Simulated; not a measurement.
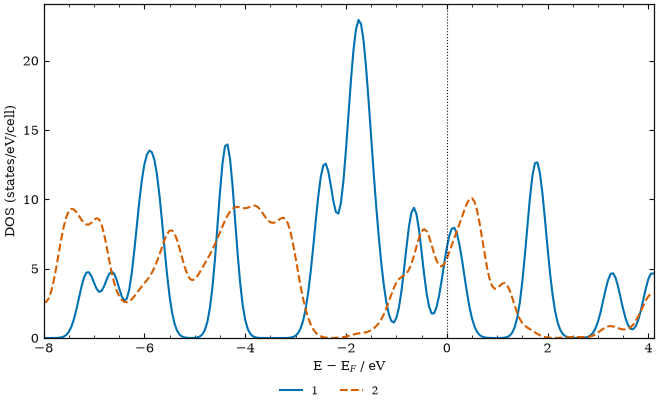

Densities of states of two runs on Sr$_{2}$FeReO$_{6}$, space group I4/m (No. 87), 10 atoms in the cell, each from its own Fermi level, built from the levels of each run's k mesh with Gaussians 0.4 eV wide, which blur the band edges.

Base run: DFT with PBEsol, PAW plane waves, no spin polarisation, 4×4×4 k mesh, 420 eV cutoff, Fermi-Dirac smearing of 0.1 eV.

The second run changes kpoints.mp_grid.grid from [4, 4, 4] to [1, 1, 1].

Q: Which curve is the changed run?

A: Curve 1. Both runs have no gap on their mesh. The coarser mesh has fewer levels, so its curve breaks up into taller, sparser peaks. The free energy rises by 530 meV an atom. The changed setting is too loose to trust, so the base run is the one to use.

On the base run: The run has no spin polarisation, so a magnetic state may lie lower. The structure was built from a prototype or by substitution, so it need not be a known phase. The atoms aren't at rest in this cell (largest force 2.0 eV/Å), so the relaxed material can differ. Spin-orbit coupling is left out, which matters for Re.

Of two timed runs behind this (inputs of 10 atoms), the shorter took 2.1 s of wall time and the longer 9.6 s, on one thread (processor not recorded). Launch command: `dft run input.yaml --threads 1 --pin off --max-ram 2560MiB --backend cpu --events-out ev --progress --plain --runs-dir out`. The program was a development build.
